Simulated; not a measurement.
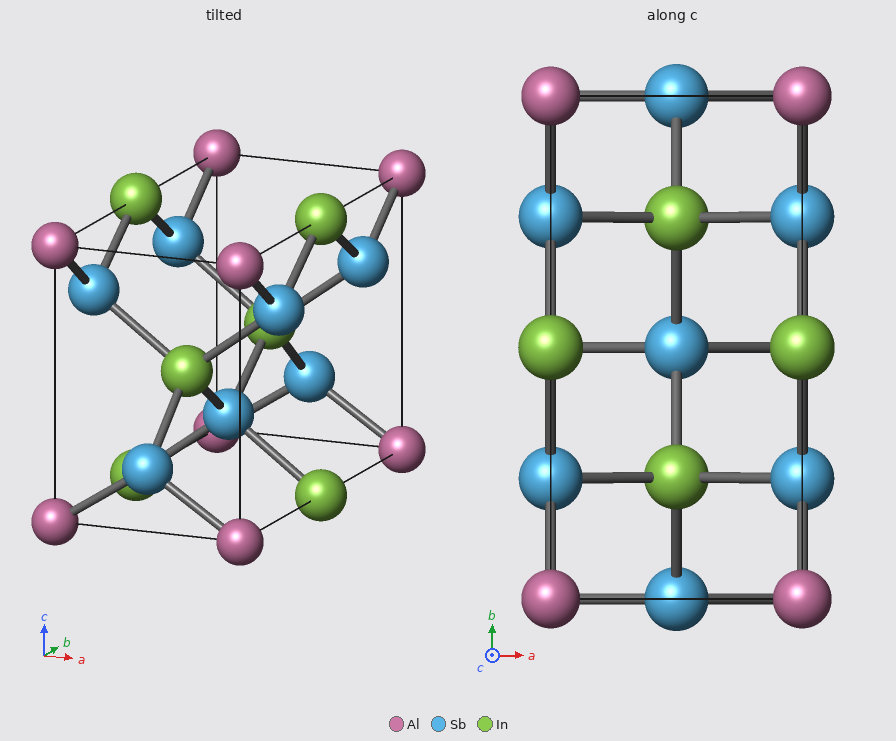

An orthographic ball-and-stick view of the structure, slightly off an axis and along the c axis. The wireframe shows the conventional unit cell.

AlIn$_{3}$Sb$_{4}$, space group Pmm2 (No. 25), a = 4.57 Å, b = 9.13 Å, c = 6.45 Å, α = 90.00°, β = 90.00°, γ = 90.00°.

Results below were computed with difference of finished runs, DFT, r2SCAN, plane waves, PAW; the settings were E_cut = 500 eV.

### How large a gap does the method give, if there is one?

A semiconductor at this level, with a gap of 0.47 eV.

The starting point was a structure type filled with these elements by a generator (whether the compound takes this form wasn't checked). Earlier steps of the study may have refined or changed the cell and positions. It was run through an electronic-structure code as a DFT input.
